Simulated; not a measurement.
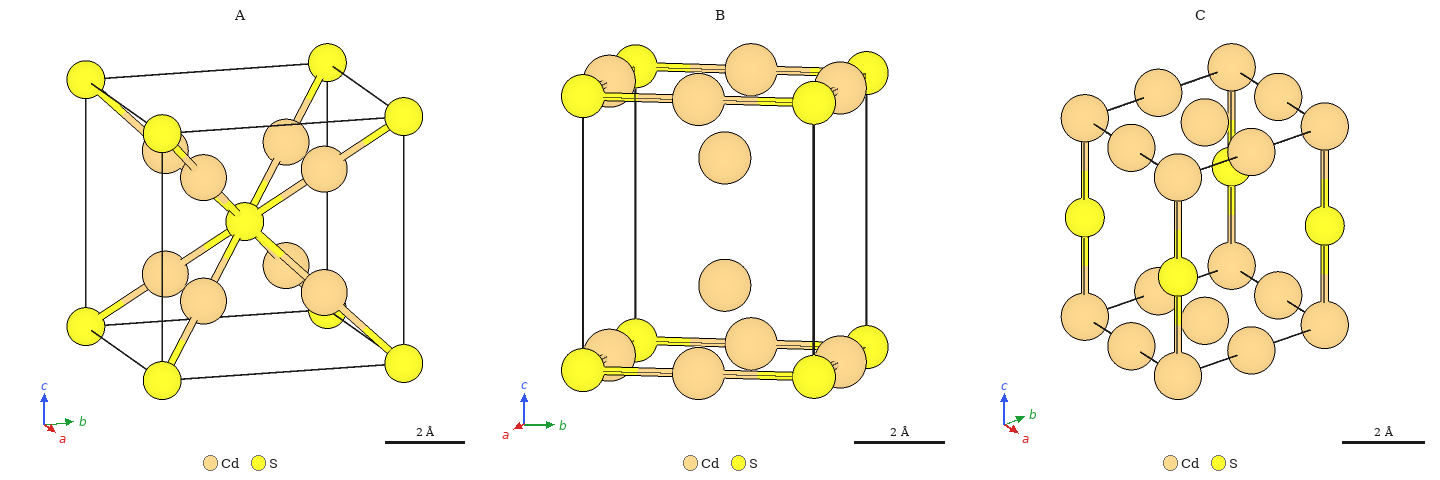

Three structures of Cd₄S, each relaxed to rest (conventional cells in solid outline, small ones repeated, each panel with its own scale). Method: DFT PBE, scalar-relativistic, plane waves, PAW, without spin polarisation.

> Give the type and space group of each panel.

A: 10 atoms a cell on a body-centred cubic lattice, Im-3m; B: 5 atoms a cell on a primitive tetragonal lattice, P4/mmm; C: 5 atoms a cell on a primitive hexagonal lattice, P6/mmm.

> Which of these is lowest in energy, and how far above it do the others lie?

B, then C (+16 meV/atom) and A (+60 meV/atom), energies at zero smearing.

> Collect the results in a table.

| panel | structure | E − E(lowest) (meV/atom) | volume (Å³/atom) | gap (eV) |
| --- | --- | --- | --- | --- |
| B | P4/mmm | 0 | 34.9 | metal |
| C | P6/mmm | 16 | 31.3 | metal |
| A | Im-3m | 60 | 26.5 | metal |

Some of these may be structure types tried for this composition rather than known phases, and the most stable form need not be among them. Gaps are taken on the k-mesh, the band path or extra points of each run.

Time and hardware: 3 timed runs behind this (PBE cell relaxation; inputs of 5 atoms) took 33 s to 2.7 min of wall time each, on one thread of Intel Xeon at 2.7 GHz. The hosts were shared, so the times are rough. The program was a development build.
